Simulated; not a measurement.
Geometry relaxation, with input and output: TaSi2 (part 2 of 2)

Continued. System: TaSi2 (6 atoms in the cell). Method: DFT PBE, scalar-relativistic, plane waves, PAW, no spin polarisation; cutoff 420 eV, 12×12×8 k-mesh, Gaussian smearing of 0.1 eV. The structure was made by a generator, so it may or may not be a known phase.

Geometry of the input (Å; fractional positions):
```
4.6040  0.0000  0.0000
-2.3020  3.9872  0.0000
0.0000  0.0000  5.0190
Ta 0.3333  0.6667  0.2500
Ta 0.6667  0.3333  0.7500
Si 0.3333  0.6667  0.7500
Si 0.6667  0.3333  0.2500
Si 0.0000  0.0000  0.0000
Si 0.0000  0.0000  0.5000
```

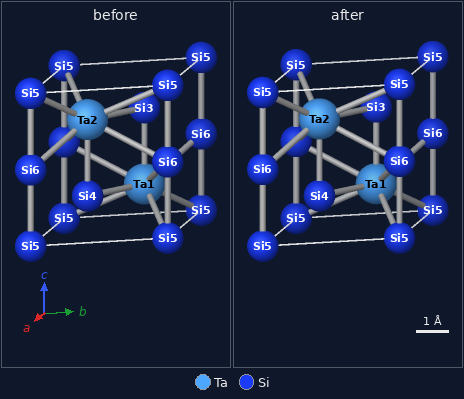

Before (left) and after (right) the relaxation, at one scale (ball-and-stick view of the cell of the calculation, seen slightly off an axis). The atoms keep their places relative to the cell (all moves are under 0.005 Å). The drawn cell changes at constant volume: a = b 4.604 → 4.591 Å (−0.3 %), c 5.019 → 5.048 Å (+0.6 %). Among the contacts that change: Ta1–Si3 2.509 → 2.524 Å, Si5–Si6 2.509 → 2.524 Å, Ta1–Si4 2.658 → 2.651 Å. The space group stays P6_3/mmc (No. 194). The energy falls by 4.7 meV per cell of the calculation in 3 geometry steps. All forces vanish by symmetry, so only the cell relaxes. The pressure goes from 0.26 to 0.00 GPa. A last SCF at the same geometry on a re-selected plane-wave basis shifts the energy by next to nothing (0.0 meV per cell of the calculation). (Atoms are counted from 1 in the order of the input.)

```
basis re-selected at this cell: Δ(F+E_penalty+E_count) = -1.873e-5 eV, ΔP = +0.001 GPa vs the last step (what re-selecting the basis moved, of the pressure what is left beyond the Pulay correction that the steps carried, after the strain that the cell walked since its last selection, with what the two solves' SCF thresholds leave and, on support functions, any second-order correction that the steps lacked; it is no measure of the basis error at this ecutwfc). This SCF's stress stands 2.18e-3 GPa from its target on what of the cell is left free (relax.cell.stress_tol is 5.00e-2 GPa) and its largest allowed force component is 2.98e-16 eV/Å (relax.f_tol is 1.00e-2 eV/Å): within both
SCF converged after 5 iterations
Free energy (F): -22406.981071 eV
Harris-Foulkes:  -22406.981071 eV  (|F-HF|=0.00e0)
Internal energy: -22406.965363 eV  (E = F + TS)
E sigma→0 (E₀):  -22406.973217 eV
Entropy (-TS):   -0.015708 eV (-2.618 meV/atom)
Fermi energy:    14.258538 eV
--- Per-component energies (eV) ---
  E_band       = -209.616870
  E_kinetic    = 900.761333
  E_local      = -1607.108119  (includes V_loc(G=0)·N_el)
  E_nonlocal   = 131.950194
  E_hartree    = 600.815196
  E_xc         = -662.234949
  E_vxc        = -601.265339  (∫ρ·V_xc dr)
  E_paw        = -18843.646692  (= ΣΔE_a)
  E_vpaw       = -235.585622  (= ΣTr[D̂ρ^β])
  E_aug_tail   = 0.000305  (compensation charges beyond the density's cutoff)
  E_ewald      = -2927.502631
  E_smearing   = -0.015708  (= −TS)
  E_closure    = 0.000000  (closes the sum)
  Σ components = -22406.981071   (vs F -22406.981071, Δ=0.00e0)
--- Forces (eV/Å), atoms counted from 1 ---
  atom   1  Ta     0.00000000     0.00000000    -0.00000000
  atom   2  Ta     0.00000000    -0.00000000     0.00000000
  atom   3  Si    -0.00000000     0.00000000    -0.00000000
  atom   4  Si    -0.00000000    -0.00000000     0.00000000
  atom   5  Si     0.00000000     0.00000000     0.00000000
  atom   6  Si    -0.00000000    -0.00000000     0.00000000
  max |Σ_I F_I| component: 6.01e-17 eV/Å
--- Stress (GPa, compression-positive) ---
       -0.001413      -0.000000       0.000000
       -0.000000      -0.001413       0.000000
        0.000000       0.000000       0.002178
  P = ⅓ Tr σ = -0.0002 GPa (-0.002 kbar)
--- Band table (eV; the first three rows and the last of 95) ---
  k-point 0: bands = ["-53.7480", "-53.7428", "-20.4695", "-20.3684", "-20.2819", "-20.2819", "-20.2365", "-20.2365", "1.3523", "5.4153", "7.8314", "8.6661", "9.0082", "9.0082", "10.5655", "10.5655", "10.9424", "12.4074", "12.4074", "13.2314", "13.2314", "15.2759", "15.7663", "15.8510", "16.1088", "16.1088", "16.5809"]
  k-point 1: bands = ["-53.7478", "-53.7430", "-20.4664", "-20.3729", "-20.2802", "-20.2802", "-20.2382", "-20.2382", "1.4563", "5.1424", "7.9395", "8.7795", "9.0212", "9.0212", "10.3971", "10.3971", "11.2476", "12.4999", "12.4999", "13.4644", "13.4644", "14.0134", "15.0686", "15.8968", "15.8968", "16.5795", "16.5795"]
  k-point 2: bands = ["-53.7472", "-53.7435", "-20.4570", "-20.3855", "-20.2753", "-20.2753", "-20.2431", "-20.2431", "1.7631", "4.4773", "8.3162", "9.0714", "9.0714", "9.1146", "10.0385", "10.0385", "11.6449", "12.5272", "12.7638", "12.7638", "13.9293", "13.9293", "14.4923", "15.4976", "15.4976", "16.5302", "16.5302"]
  k-point 94: bands = ["-53.7452", "-53.7452", "-20.4361", "-20.4361", "-20.2663", "-20.2663", "-20.2527", "-20.2527", "4.9582", "4.9582", "5.9130", "5.9130", "7.3332", "7.3332", "11.3466", "11.3466", "12.2128", "12.2128", "13.1402", "13.1402", "14.8191", "14.8191", "15.5338", "15.5338", "17.5560", "17.5560", "18.0363"]
--- Relaxed structure (4 steps of the walk, 4 accepted, 1 SCFs on fresh bases) ---
  F+E_penalty+E_count = -22406.98107120 eV   max|allowed force component| = 2.976e-16 eV/Å   (the final SCF, on the basis selected at the relaxed cell)
  cell:  # Å, volume = 92.1643 Å³
    - [4.591427594934183, 0.0, 0.0]
    - [-2.2957137974670916, 3.97629293684989, 0.0]
    - [0.0, 0.0, 5.04820020856151]
  atoms:
    - { symbol: Ta, position: [0.33333333333333326, 0.6666666666666665, 0.25] }
    - { symbol: Ta, position: [0.6666666666666666, 0.33333333333333326, 0.7499999999999999] }
    - { symbol: Si, position: [0.33333333333333326, 0.6666666666666665, 0.7499999999999999] }
    - { symbol: Si, position: [0.6666666666666666, 0.33333333333333326, 0.25] }
    - { symbol: Si, position: [-1.4452666977785458e-35, 1.4088420957327968e-35, 4.6321493101626e-37] }
    - { symbol: Si, position: [1.530188796147494e-34, 4.2265262871983885e-35, 0.5] }
```

### Trajectory as extended XYZ (Å, eV, eV/Å), 5 frames, from step=1 to step=5
```
6
Lattice="4.6040 0.0000 0.0000 -2.3020 3.9872 0.0000 0.0000 0.0000 5.0190" Properties=species:S:1:pos:R:3:forces:R:3 step=1 energy=-22406.97640 pressure_GPa=0.26
Ta    0.0000    2.6581    1.2547    0.0000   0.0000   0.0000
Ta    2.3020    1.3291    3.7642    0.0000   0.0000   0.0000
Si    0.0000    2.6581    3.7642    0.0000   0.0000   0.0000
Si    2.3020    1.3291    1.2547    0.0000   0.0000   0.0000
Si    0.0000    0.0000    0.0000    0.0000   0.0000   0.0000
Si    0.0000    0.0000    2.5095    0.0000   0.0000   0.0000
6
Lattice="4.5867 0.0000 0.0000 -2.2934 3.9722 0.0000 0.0000 0.0000 5.0462" Properties=species:S:1:pos:R:3:forces:R:3 step=2 energy=-22406.98085 pressure_GPa=0.35
Ta    0.0000    2.6481    1.2616    0.0000   0.0000   0.0000
Ta    2.2934    1.3241    3.7847    0.0000   0.0000   0.0000
Si    0.0000    2.6481    3.7847    0.0000   0.0000   0.0000
Si    2.2934    1.3241    1.2616    0.0000   0.0000   0.0000
Si    0.0000    0.0000    0.0000    0.0000   0.0000   0.0000
Si    0.0000    0.0000    2.5231    0.0000   0.0000   0.0000
6
Lattice="4.5926 0.0000 0.0000 -2.2963 3.9773 0.0000 0.0000 0.0000 5.0496" Properties=species:S:1:pos:R:3:forces:R:3 step=3 energy=-22406.98101 pressure_GPa=-0.12
Ta    0.0000    2.6515    1.2624    0.0000   0.0000   0.0000
Ta    2.2963    1.3258    3.7872    0.0000   0.0000   0.0000
Si    0.0000    2.6515    3.7872    0.0000   0.0000   0.0000
Si    2.2963    1.3258    1.2624    0.0000   0.0000   0.0000
Si    0.0000    0.0000    0.0000    0.0000   0.0000   0.0000
Si    0.0000    0.0000    2.5248    0.0000   0.0000   0.0000
6
Lattice="4.5914 0.0000 0.0000 -2.2957 3.9763 0.0000 0.0000 0.0000 5.0482" Properties=species:S:1:pos:R:3:forces:R:3 step=4 energy=-22406.98105 pressure_GPa=-0.00
Ta    0.0000    2.6509    1.2620    0.0000   0.0000   0.0000
Ta    2.2957    1.3254    3.7862    0.0000   0.0000   0.0000
Si    0.0000    2.6509    3.7862    0.0000   0.0000   0.0000
Si    2.2957    1.3254    1.2620    0.0000   0.0000   0.0000
Si    0.0000    0.0000    0.0000    0.0000   0.0000   0.0000
Si    0.0000    0.0000    2.5241    0.0000   0.0000   0.0000
6
Lattice="4.5914 0.0000 0.0000 -2.2957 3.9763 0.0000 0.0000 0.0000 5.0482" Properties=species:S:1:pos:R:3:forces:R:3 step=5 energy=-22406.98107 pressure_GPa=-0.00
Ta    0.0000    2.6509    1.2620    0.0000   0.0000   0.0000
Ta    2.2957    1.3254    3.7862    0.0000   0.0000   0.0000
Si    0.0000    2.6509    3.7862    0.0000   0.0000   0.0000
Si    2.2957    1.3254    1.2620    0.0000   0.0000   0.0000
Si    0.0000    0.0000    0.0000    0.0000   0.0000   0.0000
Si    0.0000    0.0000    2.5241    0.0000   0.0000   0.0000
```

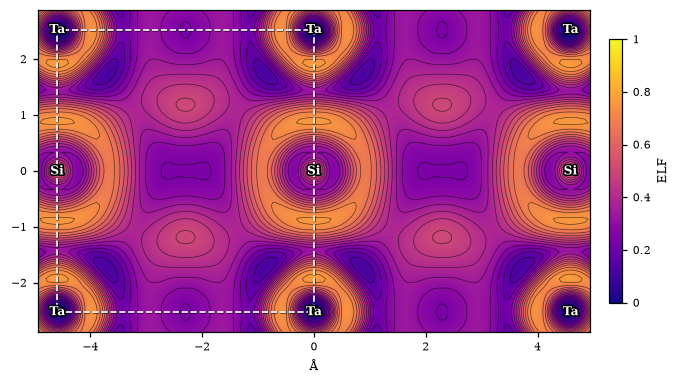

Electron localisation function on the (010) plane of the conventional cell. Ta–Si (2.52 Å): the ELF is about 0.45 at the midpoint. The strong features right at Ta lie inside the PAW spheres (semicore, d or f shells) and say nothing about bonding. The fields are those of the smooth PAW valence density.

### Key numbers

| quantity | value |
| --- | --- |
| outcome | converged |
| space group (tolerance 0.01 Å) | P6₃/mmc (194) |
| electrons treated | 42 |
| free energy | −22406.9811 eV |
| Fermi energy | 14.259 eV |
| gap on the k-point mesh | none (metallic) |
| pressure | 0.00 GPa |
| final volume | 92.16 Å³ |
| largest force (length of the vector) at the end | under 0.001 eV/Å |
| final cell | a = 4.591 Å, b = 4.591 Å, c = 5.048 Å, α = 90.00°, β = 90.00°, γ = 120.00° |
| wall time | 78 s |
| peak memory | 0.48 GiB |

Spin–orbit coupling is left out, which matters for Ta.

Hardware used: one thread of Arm Neoverse V2. The host was shared, and the program was a development build.
